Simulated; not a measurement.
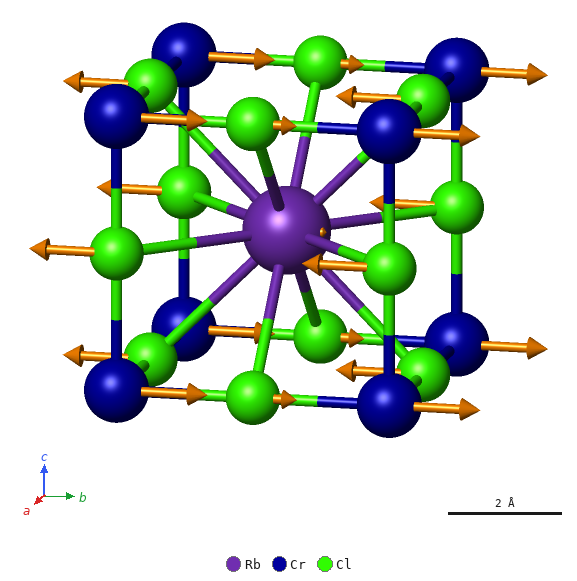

One vibrational mode of crystalline RbCrCl3 (a generated structure) at the zone centre. The orange arrows give the relative displacements of the atoms. A ball-and-stick model of the cell of the calculation, seen slightly off an axis.

The calculation used DFT PBE, scalar-relativistic, plane waves, PAW. Settings: plane-wave cutoff 420 eV; k-point mesh 8 × 8 × 8; occupations gaussian; smearing width 0.2 eV; collinear spin.

The frequencies depend somewhat on the k-mesh and the smearing.

> Describe the mode and give its frequency.

This is the T₁u mode (triply degenerate; one member of the set is drawn) at 138 cm⁻¹, optical level 3 of 4, counted from below, infrared-active by symmetry. All motion is along b; the kinetic energy is shared as Cl 59 %, Cr 40 %, Rb 1 %. In this calculation the crystal has no gap, so free carriers would screen its infrared response.

Timing: the PBE phonon run behind this took 33 s (wall time) on 4 threads of AMD EPYC 9R45 (Zen 5), with a peak memory of 2.5 GiB. The host was shared with other jobs. The program was a development build.
